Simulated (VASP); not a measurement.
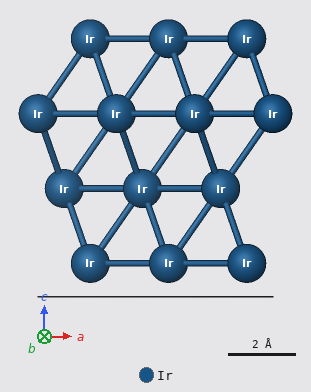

Starting structure of a slab of composition Ir. Style: ball-and-stick. Shown: the 3 × 3 repeat of the cell, outlined in the plane, without the vacuum, along the b axis.

The run lets the atoms move in a fixed cell.

Level of theory: Kohn-Sham DFT of a periodic cell, PBE, VASP PAW PBE potentials, recommended (VASP).

Input file:
```
PREC     = Accurate       # precision mode
ENCUT    = 520            # plane-wave cutoff, eV
EDIFF    = 1E-6           # SCF threshold, eV
ISMEAR   = 1              # smearing method
SIGMA    = 0.1            # smearing width, eV
LREAL    = F              # projectors in reciprocal space
LASPH    = T              # aspherical terms in the spheres
NELM     = 120            # most SCF steps
ALGO     = Normal         # electronic algorithm
ISIF     = 2              # what is computed and relaxed
LWAVE    = F              # write WAVECAR
LCHARG   = F              # write CHGCAR
LDIPOL   = T            
IDIPOL   = 3            
DIPOL    = 0.5 0.5 0.500
GGA      = PE             # functional
IBRION   = 2              # ionic algorithm
NSW      = 90             # ionic steps
EDIFFG   = -0.02          # ionic threshold
KPAR     = 2
```

Command:
```bash
cat potpaw_PBE.64/Ir/POTCAR > POTCAR
mpirun -np 2 vasp_std > vasp.out
```

The structure:
```
Ir
1.0
     2.71935    0.00000    0.00000
    -1.35967    2.35502    0.00000
     0.00000    0.00000   28.00642
Ir
4
Direct
  0.66667 0.33333 0.37928
  0.33333 0.66667 0.45976
  0.00000 0.00000 0.54024
  0.66667 0.33333 0.62072
```

> Predict the outcome.

The largest moves relative to the structure's centre, 0.066 Å, are those of Ir atoms. The cell doesn't change. Near-neighbour distances that change, for instance: Ir–Ir 2.747 → 2.706 Å. The energy falls by 33.4 meV per cell of the calculation in 6 geometry steps. The largest force component goes from 0.5 to 0.015 eV/Å.

The end point in the same view:

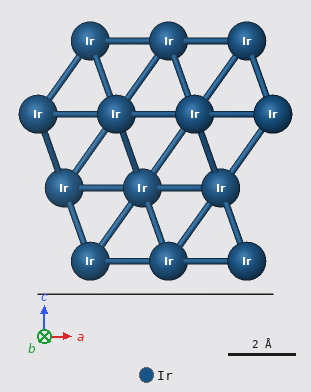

Run time: the PBE relaxation behind this (4 atoms in its input) took 4.3 min on 2 MPI ranks of Intel Xeon Platinum 8488C (Sapphire Rapids). The host was shared with other jobs.
